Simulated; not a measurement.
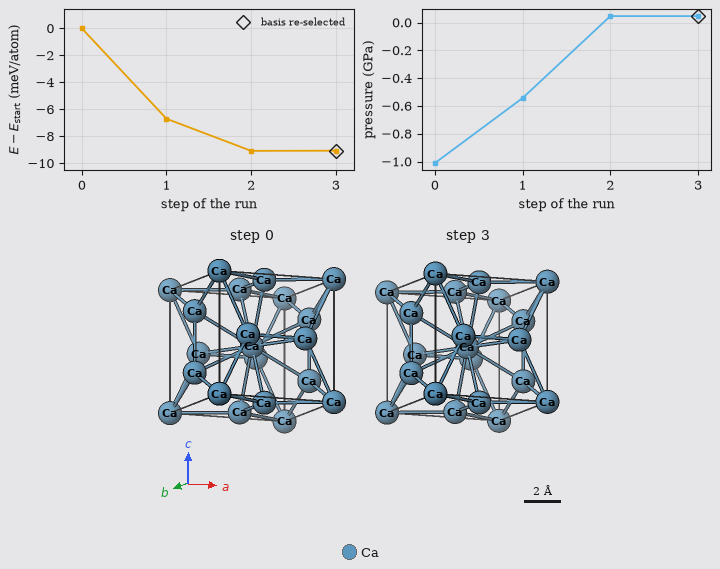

First and last geometry of a relaxation of a crystal of Ca (a generated structure, set up in Pm-3n), with the history of the run. The picture is a ball-and-stick view of the cell of the calculation, seen from a free direction.

Phase: A15.

Method: DFT, PBEsol, plane waves (420 eV) with PAW, scalar-relativistic.

Input file:
```yaml
crystal:
  lattice:
    - [7.0409427952, 0.0, 0.0]
    - [0.0, 7.0409427952, 0.0]
    - [0.0, 0.0, 7.0409427952]
  atoms:
    - { symbol: Ca, position: [0.0, 0.0, 0.0] }
    - { symbol: Ca, position: [0.5, 0.5, 0.5] }
    - { symbol: Ca, position: [0.25, 0.0, 0.5] }
    - { symbol: Ca, position: [0.75, 0.0, 0.5] }
    - { symbol: Ca, position: [0.5, 0.25, 0.0] }
    - { symbol: Ca, position: [0.5, 0.75, 0.0] }
    - { symbol: Ca, position: [0.0, 0.5, 0.25] }
    - { symbol: Ca, position: [0.0, 0.5, 0.75] }
hamiltonian:
  xc: pbesol
  pseudopotentials:
    kind: paw
    paw:
      Ca: "pseudopotentials/Ca.paw"
basis:
  ecutwfc: 420
  fft_grid_basis: typed
kpoints:
  mp_grid: { grid: [4, 4, 4], shift: [0, 0, 0] }
magnetization:
  spin_polarized: false
scf:
  occupations: { method: fermi_dirac, width: 0.1 }
relax:
  max_steps: 60
  f_tol: 0.01
  cell: {}
output:
  write_density: true
  write_potential: true
  elf: true
  volumetric_format: npy
```

Launched with:
```bash
dft run input.yaml --threads 4 --pin off --max-ram 8192MiB --backend cpu --events-out ev --progress --plain --runs-dir out
```

Question: Did the run converge, and what did it change?

Answer: It converged. Over 2 accepted moves (3 points after the start) the energy falls by 9.1 meV per atom. All forces vanish by symmetry, so only the cell relaxes. The pressure goes from −1.01 to 0.05 GPa. At 1 point the geometry stayed and the basis and grid were re-selected for the new cell (energy shift of less than 0.05 meV per atom at most each time). The atoms keep their places relative to the cell (all moves are under 0.005 Å). The drawn cell changes as follows: a = b = c 7.041 → 6.884 Å (−2.2 %); the volume changes by −6.5 %. Some distances before and after: Ca1–Ca3 3.936 → 3.848 Å, Ca3–Ca4 3.520 → 3.442 Å. The space group stays Pm-3n (No. 223). The program noted that a PAW file was made for another functional than the run's.

```tsv
step	E − E(0), meV/atom	pressure, GPa	volume, Å³/atom	note
0	0.00	-1.01	43.632	
1	-6.70	-0.54	42.262	
2	-9.08	0.05	40.776	
3	-9.07	0.05	40.776	same geometry, new basis
```

Timing: the PBEsol relaxation behind this (8 atoms in its input) took 11 s (wall time) on 4 threads of Arm Neoverse V1, with a peak memory of 0.76 GiB. The host was shared with other jobs. The program was a development build.
